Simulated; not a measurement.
**Single-point calculation of Zn15CdO16 (part 2 of 2)**

Continued. System: Zn15CdO16 (32 atoms in the cell). Method: DFT PBEsol, scalar-relativistic, plane waves, PAW, no spin polarisation; cutoff 420 eV, 6×6×4 k-mesh, Gaussian smearing of 0.02 eV. The structure was built on a prototype by a generator; it need not be a known phase.

Output, continued:
```
  k-point 0: bands = ["-92.8089", "-53.9447", "-53.9447", "-53.9328", "-10.6277", "-10.2841", "-10.2564", "-9.9411", "-9.9411", "-9.9261", "-9.8879", "-9.8284", "-9.8284", "-9.8115", "-9.7911", "-9.7911", "-9.7808", "-9.6961", "-9.6816", "-9.6816", "0.4582", "0.4972", "0.4972", "0.5846", "0.5846", "1.2310", "1.2437", "1.2437", "1.2889", "1.3331", "1.3331", "1.4195", "1.4656", "1.5741", "1.5741", "1.5768", "1.6453", "1.6459", "1.6459", "1.7052", "1.7052", "1.7291", "1.7499", "1.7499", "1.8281", "1.8281", "1.8720", "1.8847", "2.0148", "2.0148", "2.0657", "2.0657", "2.0698", "2.1457", "2.1457", "2.1740", "2.1948", "2.1978", "2.1978", "2.2401", "2.2401", "2.2719", "2.2719", "2.3089", "2.3495", "2.3990", "2.3990", "2.4195", "2.4195", "2.4467", "2.7980", "2.8458", "2.8458", "2.8588", "2.8588", "2.9649", "2.9649", "2.9823", "2.9869", "2.9869", "2.9901", "2.9901", "3.0339", "3.0493", "3.0493", "3.0571", "3.0624", "3.0624", "3.0715", "3.1018", "3.1018", "3.1219", "3.1219", "3.1298", "3.1298", "3.1387", "3.1441", "3.1840", "3.1840", "3.2140", "3.3078", "3.5382", "3.5382", "3.5688", "3.5688", "3.5708", "3.6273", "3.6333", "3.6333", "3.7263", "3.8282", "3.8282", "3.9822", "4.5110", "4.5110", "4.6298", "5.1007", "5.1108", "5.1108", "5.1170", "5.1318", "5.8181", "5.8181", "5.8369", "5.8858", "5.8858", "5.9578", "5.9578", "5.9677", "5.9820", "6.0172", "6.0172", "6.0600", "6.0868", "6.1446", "6.1446", "6.5356", "6.5356", "6.6094", "6.6171", "6.6171", "6.9771", "6.9771", "7.0440", "7.0440", "7.3007", "7.4119", "7.4119", "7.9901", "10.6020", "10.7226", "12.4509", "12.6886", "12.8387", "12.8387", "12.8839", "12.8839", "13.0003", "13.1063", "13.1312", "13.1312", "13.9828", "13.9828", "14.3044", "14.8022", "14.8022", "14.8248"]
  k-point 1: bands = ["-92.8089", "-53.9447", "-53.9447", "-53.9328", "-10.6031", "-10.4053", "-10.1316", "-9.9331", "-9.9331", "-9.9309", "-9.9079", "-9.8553", "-9.8553", "-9.8295", "-9.7679", "-9.7679", "-9.7638", "-9.6986", "-9.6858", "-9.6858", "0.4651", "0.5016", "0.5016", "0.5842", "0.5842", "1.2654", "1.2804", "1.2804", "1.3187", "1.3333", "1.3333", "1.4224", "1.4681", "1.5185", "1.5185", "1.5682", "1.5907", "1.6479", "1.6479", "1.6781", "1.7126", "1.7126", "1.7484", "1.7484", "1.8273", "1.8273", "1.8621", "1.8847", "1.9932", "1.9932", "2.0167", "2.0790", "2.0790", "2.1404", "2.1404", "2.2050", "2.2158", "2.2158", "2.2393", "2.2427", "2.2427", "2.2833", "2.2833", "2.2859", "2.3327", "2.3767", "2.3767", "2.4043", "2.4043", "2.4216", "2.8526", "2.8526", "2.8559", "2.8772", "2.8772", "2.9608", "2.9608", "2.9823", "2.9884", "2.9884", "2.9947", "2.9947", "3.0214", "3.0535", "3.0535", "3.0566", "3.0601", "3.0601", "3.0734", "3.0801", "3.0801", "3.1098", "3.1098", "3.1349", "3.1392", "3.1392", "3.1399", "3.1872", "3.1872", "3.2154", "3.4749", "3.5269", "3.5269", "3.5661", "3.5676", "3.5676", "3.6272", "3.6353", "3.6353", "3.7211", "3.8051", "3.8051", "3.9810", "4.5095", "4.6863", "4.6863", "4.7892", "5.1727", "5.1727", "5.1796", "5.5661", "5.5661", "5.6099", "5.6099", "5.6191", "5.6388", "5.7281", "6.0795", "6.0795", "6.1219", "6.1727", "6.1840", "6.1840", "6.2394", "6.2410", "6.2410", "6.5032", "6.5032", "6.5622", "6.6357", "6.6357", "6.8604", "6.8604", "6.9040", "7.1603", "7.1603", "7.3851", "7.3851", "8.4347", "9.9170", "11.3420", "12.2892", "12.6101", "12.6724", "12.6724", "12.8789", "12.9254", "12.9254", "13.2820", "13.2820", "13.3870", "13.9120", "13.9120", "14.2312", "14.9078", "14.9220", "14.9220"]
  k-point 2: bands = ["-92.8089", "-53.9447", "-53.9447", "-53.9328", "-10.5534", "-10.4934", "-10.0303", "-9.9884", "-9.9206", "-9.9206", "-9.9082", "-9.8785", "-9.8785", "-9.8434", "-9.7519", "-9.7518", "-9.7518", "-9.7017", "-9.6912", "-9.6912", "0.4722", "0.5061", "0.5061", "0.5838", "0.5838", "1.3137", "1.3167", "1.3167", "1.3609", "1.3745", "1.3745", "1.4248", "1.4252", "1.4252", "1.4817", "1.5203", "1.5385", "1.6264", "1.6479", "1.6479", "1.7206", "1.7206", "1.7453", "1.7453", "1.8271", "1.8271", "1.8438", "1.9060", "1.9719", "1.9784", "1.9784", "2.0801", "2.0801", "2.1469", "2.1469", "2.2133", "2.2133", "2.2166", "2.2617", "2.2617", "2.2668", "2.3079", "2.3079", "2.3090", "2.3171", "2.3415", "2.3415", "2.3755", "2.3882", "2.3882", "2.8518", "2.8518", "2.9064", "2.9064", "2.9236", "2.9536", "2.9536", "2.9824", "2.9881", "2.9895", "2.9895", "3.0071", "3.0071", "3.0433", "3.0433", "3.0561", "3.0609", "3.0609", "3.0634", "3.0634", "3.0755", "3.1013", "3.1013", "3.1324", "3.1356", "3.1429", "3.1429", "3.1899", "3.1899", "3.2167", "3.5279", "3.5279", "3.5433", "3.5433", "3.5535", "3.6132", "3.6583", "3.6583", "3.7155", "3.7767", "3.7767", "3.8579", "3.9652", "4.0353", "5.0773", "5.0773", "5.1107", "5.1158", "5.1158", "5.2501", "5.3077", "5.3116", "5.3116", "5.3988", "5.3988", "5.4213", "6.1821", "6.1821", "6.2209", "6.2348", "6.2521", "6.2521", "6.2985", "6.3323", "6.3323", "6.3360", "6.3483", "6.4236", "6.4236", "6.4720", "6.6844", "6.6844", "6.7679", "6.7679", "7.2498", "7.2498", "7.3366", "7.3366", "9.0690", "9.2394", "11.8704", "11.9263", "12.5665", "12.6627", "12.6627", "12.7874", "12.7874", "12.7957", "13.5352", "13.5352", "13.6298", "13.7668", "13.7668", "14.1106", "15.0073", "15.0825", "15.0825"]
  k-point 23: bands = ["-92.8089", "-53.9447", "-53.9447", "-53.9328", "-10.1955", "-10.1938", "-10.1856", "-10.1751", "-10.1619", "-10.0578", "-9.8575", "-9.8456", "-9.8188", "-9.8160", "-9.7937", "-9.7930", "-9.7799", "-9.7303", "-9.7157", "-9.7079", "0.4203", "0.5094", "0.5323", "0.6083", "0.6196", "1.3701", "1.3819", "1.3921", "1.4364", "1.4401", "1.4423", "1.5260", "1.5350", "1.5780", "1.5788", "1.6335", "1.6780", "1.6904", "1.7734", "1.7754", "1.7932", "1.8155", "1.8260", "1.8317", "1.8707", "1.8760", "1.8778", "1.8864", "1.8885", "1.9434", "1.9655", "1.9903", "1.9914", "2.0063", "2.0445", "2.0689", "2.0875", "2.0975", "2.1293", "2.1387", "2.1428", "2.1466", "2.1588", "2.1684", "2.2470", "2.3009", "2.3980", "2.4202", "2.5048", "2.5159", "2.6063", "2.7738", "2.7881", "2.7892", "2.8268", "2.8284", "2.8488", "2.8530", "2.8872", "2.8929", "2.9068", "2.9202", "2.9444", "2.9518", "2.9973", "2.9982", "3.0399", "3.0535", "3.0614", "3.0880", "3.0955", "3.1252", "3.1286", "3.1403", "3.1407", "3.1431", "3.1849", "3.1935", "3.2003", "3.2724", "3.6994", "3.7523", "3.7760", "3.7919", "3.9270", "3.9706", "4.0206", "4.0294", "4.0629", "4.0727", "4.0760", "4.1952", "4.9307", "4.9546", "4.9710", "5.0005", "5.0259", "5.0421", "5.0557", "5.1222", "5.1229", "5.1450", "5.2213", "5.2933", "5.3067", "5.4175", "5.6357", "5.6692", "5.6784", "5.7077", "5.7723", "5.7725", "5.8090", "5.8222", "5.8647", "5.8822", "6.4853", "6.5151", "6.5300", "6.5457", "6.5938", "6.6307", "6.6924", "6.7124", "6.7126", "6.7299", "6.7335", "6.7492", "10.9729", "11.2626", "11.3048", "11.4655", "11.4671", "11.5890", "13.5178", "13.6884", "13.7242", "13.7765", "13.8325", "13.9794", "14.8592", "14.9355", "14.9839", "15.0962", "15.0998", "15.2000", "15.3296"]
```

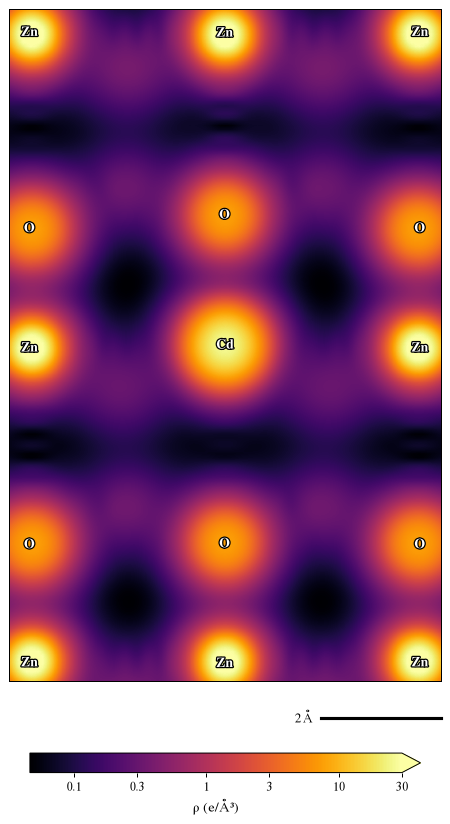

*Valence charge density (pseudo) on the (100) plane of the conventional cell.*

The plane passes through Cd, Zn and O nuclei. Zn–O (1.97 Å): the density is about 0.6 e/Å³ at the midpoint. Cd–O (2.17 Å): the density is about 0.55 e/Å³ at the midpoint. Zn–O (1.99 Å): ρ at the midpoint is about 0.57 e/Å³. Away from the nuclei the density in this plane falls to 0.05 e/Å³ at its lowest. In a PAW calculation such maps are meaningful between the atoms, not at the nuclei.

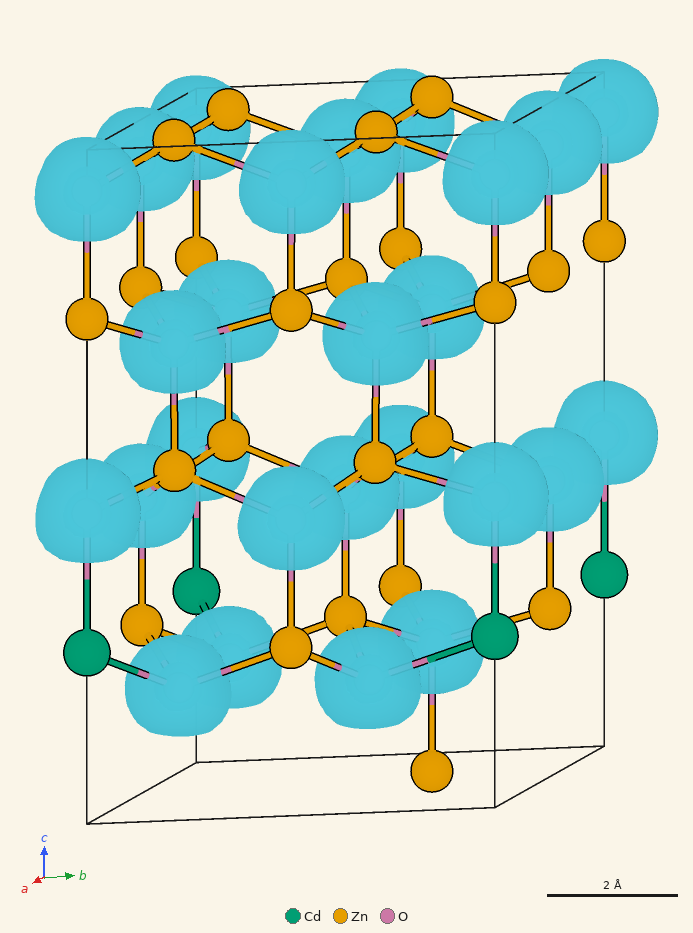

*Isosurface of the ELF at 0.7 (cyan), seen slightly off an axis. Only the valence region is drawn (cores and ρ < 0.01 e/Å³ removed). Sticks mark near contacts. The outline is the cell set on symmetry axes.*

Values along the shortest contacts: Zn–O (1.95 Å): the ELF is about 0.25 at the midpoint. Cd–O (2.14 Å): the ELF peaks at about 0.85 in the valence shell of O, 0.6 Å from its nucleus, and drops to about 0.15 between the two atoms.

Run time: a run of the calculation behind this (32 atoms in its input) needed 22 s of wall time on 8 threads of Intel Xeon 6975P-C (Granite Rapids), with a peak memory of 3.1 GiB. Command: `dft run input.yaml --threads 8 --pin off --max-ram 22528MiB --backend cpu --events-out ev --progress --plain --runs-dir out`. The host was shared, so the time is rough. The program was a development build.
